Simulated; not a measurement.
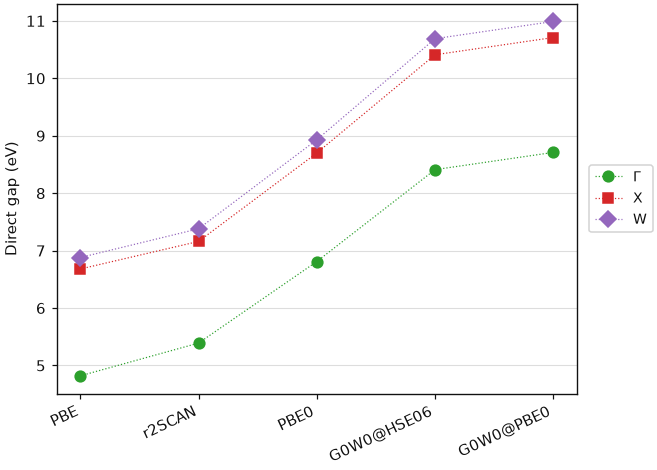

Direct gap at each named k point, by several methods on one cell of zincblende KCl, space group F-43m (No. 216), 2 atoms in the primitive cell, relaxed with r2SCAN; cubic a = 7.015 Å. All runs are without spin-orbit coupling and carry no moments. In some of the methods the smallest gap is indirect or lies off these points.

How do the methods rank at Γ?

Answer. From low to high: PBE 4.82, r2SCAN 5.39, PBE0 6.81, G0W0@HSE06 8.41, G0W0@PBE0 8.71 eV.

| method | program | Γ (eV) | X (eV) | W (eV) |
| --- | --- | --- | --- | --- |
| PBE | unnamed code | 4.82 | 6.68 | 6.88 |
| r2SCAN | unnamed code | 5.39 | 7.16 | 7.38 |
| PBE0 | unnamed code | 6.81 | 8.70 | 8.93 |
| G0W0@HSE06 | unnamed code | 8.41 | 10.41 | 10.69 |
| G0W0@PBE0 | unnamed code | 8.71 | 10.71 | 10.99 |

Settings. PBE: built-in PAW set, 6×6×6 k mesh, 420 eV cutoff, Fermi-Dirac smearing of 0.02 eV. r2SCAN: built-in PAW set, 6×6×6 k mesh, 500 eV cutoff, fixed occupations. PBE0: built-in PAW set, 4×4×4 k mesh, 420 eV cutoff, fixed occupations. G0W0@HSE06: HSE06, built-in PAW set, 4×4×4 k mesh, 420 eV cutoff, fixed occupations, G0W0 with empty bands 324, screening cutoff 140 eV and frequency treatment contour deformation. G0W0@PBE0: PBE0, built-in PAW set, 4×4×4 k mesh, 420 eV cutoff, fixed occupations, G0W0 with empty bands 473, screening cutoff 180 eV and frequency treatment contour deformation.

These are five of the 12 methods that were run on this cell. The usual form of KCl is rocksalt. r2SCAN, PBE0, G0W0@HSE06 and G0W0@PBE0: the PAW data sets were made with another functional. LDA, GGA and most meta-GGA functionals understate gaps. Over all k points computed the smallest gap is 4.78 eV in PBE, 5.35 eV in r2SCAN, 6.77 eV in PBE0 and 8.68 eV in G0W0@PBE0. The GW runs differ in bands or cutoffs. The GW values are at finite bands, cutoffs and mesh, short of the basis limit.

Time and hardware: 5 timed runs behind this (inputs of 2 atoms) needed 0.89 s to 2.1 min of wall time each (median 32 s), on 2 to 4 threads of various AMD EPYC, Arm Neoverse and Intel Xeon processors, plus one NVIDIA H100 GPU for one of the runs. Of these: PBE single point, 0.89 s on 4 threads; r2SCAN single point, 2.1 s on 4 threads; PBE0 single point, 42 s on 2 threads. Launch command of the longest: `dft run input.yaml --threads 2 --pin off --max-ram 3686MiB --backend cpu --events-out ev --progress --plain --runs-dir out`. Each time covers all that its run computed. The hosts were shared, and the program was a development build.
